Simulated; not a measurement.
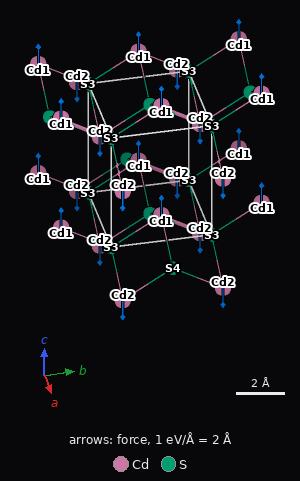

Starting geometry of a crystal of CdS (built on the litharge_129 type) (coarse preliminary run) with the computed forces as blue arrows. A ball-and-stick model of the cell of the calculation, seen from a free direction.

Case: litharge type (P4/nmm, No. 129).

These are results of DFT PBE, scalar-relativistic, plane waves, PAW, not measurements.

Input file:
```yaml
crystal:
  lattice:
    - [4.353461598, 0.0, 0.0]
    - [0.0, 4.353461598, 0.0]
    - [0.0, 0.0, 5.5009772909]
  atoms:
    - { symbol: Cd, position: [0.0, 0.5, 0.2351] }
    - { symbol: Cd, position: [0.5, 0.0, 0.7649] }
    - { symbol: S, position: [0.0, 0.0, 0.0] }
    - { symbol: S, position: [0.5, 0.5, 0.0] }
basis:
  ecutwfc: 420
kpoints:
  mp_grid: { grid: [4, 4, 4] }
hamiltonian:
  xc: pbe
scf:
  occupations: { method: gaussian, width: 0.1 }
  lower_state_search: "off"
output:
  forces: true
  stress: true
  eigenvalues: true
relax:
  adjacent_minimum: "off"
  f_tol: 0.04
  max_steps: 70
  cell: { stress_tol: 0.4 }
```

Run as
```bash
dft run input.yaml --threads 1 --pin off --max-ram 2560MiB --backend cpu --events-out ev --progress --plain --runs-dir out
```

> What follows when this structure is relaxed?

It isn't relaxed: the largest force vector, on Cd atoms, is 0.56 eV/Å. Measured relative to the changing cell, the final displacements run against the starting forces (cosine between the two patterns −1.00). The largest moves relative to the cell, 1.02 Å, are those of Cd1 and Cd2. Cd1 goes along −c. S stays in place. Cell: a = b 4.353 → 5.177 Å (+18.9 %), c 5.501 → 5.444 Å (−1.0 %). Volume +39.9 %. Some distances before and after: Cd1–S3 2.532 → 2.602 Å. Bond angles that change, for instance: S3–Cd1–S3 118.6° → 168.4°, Cd1–S3–Cd1 118.6° → 168.4°, S3–Cd1–S4 74.9° → 89.4°. The space group stays P4/nmm (No. 129). After 11 accepted moves (13 points after the start) the energy has fallen by 534 meV per atom. The largest force component goes from 0.56 to 0.0031 eV/Å. Pressure: 8.93 GPa at the start and −0.12 GPa at the end. The SCF was repeated twice at an unchanged geometry on a basis and grid sized afresh for the cell, which shifted the energy by 15.4 meV per atom at most.

Run time: the PBE cell relaxation behind this (4 atoms in its input) took 30 s of wall time on one thread of Intel Xeon 6975P-C (Granite Rapids), with a peak memory of 0.45 GiB. The host was shared with other jobs. The program was a development build.
